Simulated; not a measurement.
# What a change does: single-point calculation on C

System: C (P4/mmm, 1 atom in the cell).
Method of run 1: DFT PBE, scalar-relativistic, plane waves, PAW, no spin polarisation.

The structure was made by a generator, so it may or may not be a known phase. Text and figures count atoms from 1; the logs count them from 0 in places.

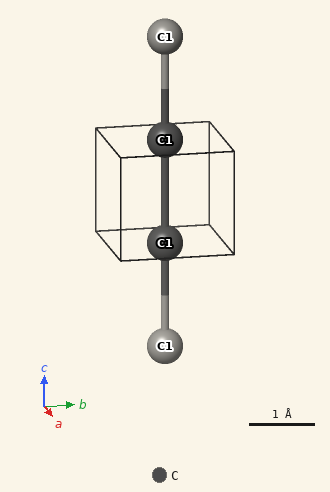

Fig. 1: The input geometry (ball-and-stick view of the cell of the calculation, seen slightly off an axis; neighbours outside the cell are drawn fainter; atoms are numbered from 1 in the order of the input). An atom can appear more than once, as a periodic image.

**Input file, run 1**
```yaml
crystal:
  lattice:
    - [1.80824103, 0.0, 0.0]
    - [0.0, 1.80824103, 0.0]
    - [0.0, 0.0, 1.66343387]
  atoms:
    - { symbol: C, position: [0.5, 0.5, 0.0] }
basis:
  ecutwfc: 420
kpoints:
  mp_grid: { grid: [10, 10, 10] }
hamiltonian:
  xc: pbe
scf:
  occupations: { method: gaussian, width: 0.1 }
  lower_state_search: "off"
output:
  forces: true
  stress: true
  eigenvalues: true
```

Launched with:
```bash
dft run input.yaml --threads 1 --pin off --max-ram 2560MiB --backend cpu --events-out ev --progress --plain --runs-dir out
```

Hardware: 1 thread of Intel Xeon @ 2.50GHz (Skylake/Cascade Lake), 189 GiB of memory available, shared host.

**Output, shortened to warnings, some set-up lines, iterations and results (run 1)**
```
Basis set: ecut = 420 eV, 97 PW (Γ), exchange–correlation on 30×30×24 points (8 copies of the dense FFT grid, shifted against one another)
Symmetry: 16 space group operations
k-points: 126 of 1000
Initial density: superposition of atomic densities (neutral atoms: chi_scale 0, normalization atom), corrected by the library's trained network
[...]
SCF iter   1: F=—  HF=-248.174153 eV  |F-HF|=—  |Δ(HF+E_count)|=         —  Δρ=9.02e-3  dr2=1.62e-3  ethr=1.77e-3  ⟨swp⟩=5.0  Hψ=5879  notcnv=0
SCF iter   2: F=—  HF=-248.174000 eV  |F-HF|=—  |Δ(HF+E_count)|=   1.53e-4  Δρ=3.99e-3  dr2=2.77e-4  ethr=4.04e-5  ⟨swp⟩=1.0  Hψ=1764  notcnv=0
SCF iter   3: F=—  HF=-248.174057 eV  |F-HF|=—  |Δ(HF+E_count)|=   5.74e-5  Δρ=3.63e-4  dr2=1.54e-6  ethr=6.93e-6  ⟨swp⟩=2.0  Hψ=968  notcnv=0
SCF iter   4: F=—  HF=-248.174062 eV  |F-HF|=—  |Δ(HF+E_count)|=   4.19e-6  Δρ=3.17e-5  dr2=2.32e-8  ethr=3.85e-8  ⟨swp⟩=2.0  Hψ=992  notcnv=0
SCF iter   5: F=-248.174062 eV  HF=-248.174062 eV  |F-HF|=1.57e-11  |Δ(HF+E_count)|=   3.73e-9  Δρ=1.00e-6  dr2=1.96e-11  ethr=5.81e-10  ⟨swp⟩=2.0  Hψ=964  notcnv=0
SCF iter   6: F=-248.174062 eV  HF=-248.174062 eV  |F-HF|=2.84e-14  |Δ(HF+E_count)|=  1.98e-11  Δρ=4.69e-8  dr2=4.54e-14  ethr=1.00e-12  ⟨swp⟩=1.2  Hψ=2226  notcnv=0
SCF 1 converged in 6 iterations: F = -248.174062 eV  dr2 = 4.54e-14
SCF converged after 6 iterations
Free energy (F): -248.174062 eV
Harris-Foulkes:  -248.174062 eV  (|F-HF|=2.84e-14)
Internal energy: -248.172007 eV  (E = F + TS)
E sigma→0 (E₀):  -248.173034 eV
Entropy (-TS):   -0.002055 eV (-2.055 meV/atom)
Fermi energy:    15.523869 eV
--- Per-component energies (eV) ---
  E_band       = 24.381224
  E_kinetic    = 88.426173
  E_local      = -37.460352  (includes V_loc(G=0)·N_el)
  E_nonlocal   = 26.797319
  E_hartree    = 5.981172
  E_xc         = -48.007480
  E_vxc        = -59.607669  (∫ρ·V_xc dr)
  E_paw        = -98.490838  (= ΣΔE_a)
  E_vpaw       = -5.736597  (= ΣTr[D̂ρ^β])
  E_aug_tail   = 0.000007  (compensation charges beyond the density's cutoff)
  E_ewald      = -185.418007
  E_smearing   = -0.002055  (= −TS)
  E_closure    = 0.000000  (closes the sum)
  Σ components = -248.174062   (vs F -248.174062, Δ=0.00e0)
--- Forces (eV/Å), atoms counted from 1 ---
  atom   1  C      0.00000000    -0.00000000     0.00000000
  max |Σ_I F_I| component: 1.97e-31 eV/Å
--- Stress (GPa, compression-positive) ---
       -6.769635       0.000000       0.000000
        0.000000      -6.769635       0.000000
        0.000000       0.000000      36.649216
  P = ⅓ Tr σ = 7.7033 GPa (77.033 kbar)
```

The input of run 2 differs as follows (lines with − go, lines with + come):
```diff
-    - { symbol: C, position: [0.5, 0.5, 0.0] }
+    - { symbol: C, position: [0.5, 0.5, 0.0], spin: 1.0 }
+  populations: true
+magnetization:
+  spin_polarized: true
```

How does run 2 compare with run 1?

The energy is the same within 0.01 meV per atom. With spin allowed, the absolute moment of the cell comes to 0.00 μB. The SCF takes 15 iterations against 6. The two runs start from different initial densities, which also moves the count.

**Output, shortened to warnings, some set-up lines, iterations and results (run 2)**
```
WARN: the starting moments were not kept: the SCF closed with an absolute magnetisation of 1.9e-8 μB, where they sum to 1 μB in size (1 site). That is at most 0.1 of that sum. Measured as dr2_m measures the in/out step, that magnetisation stands 3.0e-16 eV from none, at or under the dr2_threshold of 1.0e-7 eV: it is no larger than a step whose dr2_m would equal this threshold. The system may hold …
Basis set: ecut = 420 eV, 97 PW (Γ), exchange–correlation on 30×30×24 points (8 copies of the dense FFT grid, shifted against one another)
Symmetry: 16 space group operations
k-points: 126 of 1000
Initial density: superposition of atomic densities (chi_scale 0.1, normalization cell)
[...]
SCF iter   1: F=—  HF=-247.819867 eV  |F-HF|=—  |Δ(HF+E_count)|=         —  Δρ=9.45e-2 (↑7.98e-2 ↓9.45e-2)  dr2=1.18e-1  dr2_m=3.33e-1  M=0.180 μB ∫|m|=0.180 μB  β_m=0.30  …
SCF iter   2: F=—  HF=-247.967442 eV  |F-HF|=—  |Δ(HF+E_count)|=   1.48e-1  Δρ=7.14e-2 (↑6.14e-2 ↓7.14e-2)  dr2=5.21e-2  dr2_m=1.99e-1  M=0.127 μB ∫|m|=0.127 μB  β_m=0.30  …
SCF iter   3: F=—  HF=-248.061408 eV  |F-HF|=—  |Δ(HF+E_count)|=   9.40e-2  Δρ=4.83e-2 (↑4.83e-2 ↓4.73e-2)  dr2=6.85e-4  dr2_m=1.14e-1  M=0.093 μB ∫|m|=0.093 μB  β_m=0.30  …
SCF iter   4: F=—  HF=-248.111194 eV  |F-HF|=—  |Δ(HF+E_count)|=   4.98e-2  Δρ=3.69e-2 (↑3.69e-2 ↓3.65e-2)  dr2=2.19e-4  dr2_m=6.70e-2  M=0.065 μB ∫|m|=0.065 μB  β_m=0.30  …
SCF iter   5: F=—  HF=-248.139723 eV  |F-HF|=—  |Δ(HF+E_count)|=   2.85e-2  Δρ=2.78e-2 (↑2.78e-2 ↓2.78e-2)  dr2=1.10e-6  dr2_m=3.85e-2  M=0.046 μB ∫|m|=0.046 μB  β_m=0.30  …
[... 6 lines ...]
SCF iter  12: F=-248.174062 eV  HF=-248.174062 eV  |F-HF|=2.05e-8  |Δ(HF+E_count)|=   7.11e-7  Δρ=2.42e-5 (↑2.39e-5 ↓2.42e-5)  dr2=2.19e-11  dr2_m=2.87e-8  M=-0.000 μB …
SCF iter  13: F=-248.174062 eV  HF=-248.174062 eV  |F-HF|=5.11e-10  |Δ(HF+E_count)|=   3.92e-8  Δρ=3.85e-6 (↑3.80e-6 ↓3.85e-6)  dr2=6.98e-13  dr2_m=7.28e-10  M=-0.000 μB …
SCF iter  14: F=-248.174062 eV  HF=-248.174062 eV  |F-HF|=3.81e-12  |Δ(HF+E_count)|=  9.94e-10  Δρ=3.30e-7 (↑3.29e-7 ↓3.30e-7)  dr2=5.81e-15  dr2_m=5.41e-12  M=-0.000 μB …
SCF iter  15: F=-248.174062 eV  HF=-248.174062 eV  |F-HF|=8.53e-14  |Δ(HF+E_count)|=  7.53e-12  Δρ=4.99e-9 (↑3.47e-9 ↓4.99e-9)  dr2=1.89e-16  dr2_m=8.43e-16  M=-0.000 μB …
SCF 1 converged in 15 iterations: F = -248.174062 eV  dr2 = 1.89e-16
SCF converged after 15 iterations
Magnetization: -0.0000 μB (2.0000 up, 2.0000 down)
Absolute magnetization: 0.0000 μB (∫|ρ↑−ρ↓|)
Spin contamination: 0.0000 ħ² per cell (⟨S²⟩ above its minimum at these occupations)
Per-site moments (μB) at R_I (Å): [(-1.2286159539312292e-8, 0.686166471375)]
Free energy (F): -248.174062 eV
Harris-Foulkes:  -248.174062 eV  (|F-HF|=8.53e-14)
Internal energy: -248.172007 eV  (E = F + TS)
E sigma→0 (E₀):  -248.173034 eV
Entropy (-TS):   -0.002055 eV (-2.055 meV/atom)
Fermi energy:    15.523869 eV
--- Per-component energies (eV) ---
  E_band       = 24.381225
  E_kinetic    = 88.426173
  E_local      = -37.460351  (includes V_loc(G=0)·N_el)
  E_nonlocal   = 26.797319
  E_hartree    = 5.981172
  E_xc         = -48.007480
  E_vxc        = -59.607669  (∫ρ·V_xc dr)
  E_paw        = -98.490838  (= ΣΔE_a)
  E_vpaw       = -5.736597  (= ΣTr[D̂ρ^β])
  E_aug_tail   = 0.000007  (compensation charges beyond the density's cutoff)
  E_ewald      = -185.418007
  E_smearing   = -0.002055  (= −TS)
  E_closure    = 0.000000  (closes the sum)
  Σ components = -248.174062   (vs F -248.174062, Δ=0.00e0)
--- Forces (eV/Å), atoms counted from 1 ---
  atom   1  C      0.00000000     0.00000000     0.00000000
  max |Σ_I F_I| component: 0.00e0 eV/Å
--- Stress (GPa, compression-positive) ---
       -6.769635       0.000000       0.000000
        0.000000      -6.769635       0.000000
        0.000000       0.000000      36.649222
  P = ⅓ Tr σ = 7.7033 GPa (77.033 kbar)
--- Löwdin populations: 1 site ---
  site symbol       q [e]    m [muB]
     0      C      3.9856    -0.0000
  spilling = 0.003603 (of n_electrons = 4.000000)
```

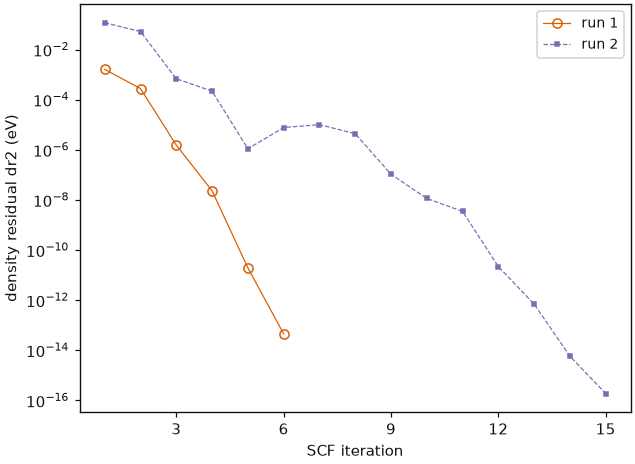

Fig. 2: Convergence of the two runs: density residual dr2 against the SCF iteration. Run 1 takes 6 iterations in all, and run 2 takes 15.

**The two runs side by side**

```csv
quantity,run 1,run 2
outcome,converged,converged
free energy per atom (eV),−248.1741,−248.1741
"energy per atom, smearing taken to zero (eV)",−248.1730,−248.1730
gap on the mesh (eV),0.00,0.00
pressure (GPa),7.70,7.70
largest force (eV/Å),0.000,0.000
SCF iterations,6,15
irreducible k-points,126,126
plane waves at Γ,97,97
net moment of the cell (μB),–,0.00
absolute moment of the cell (μB),–,0.00
wall time (shared host),1.2 s,4.4 s
```

For run 2: Warnings: starting moments were lost or changed.
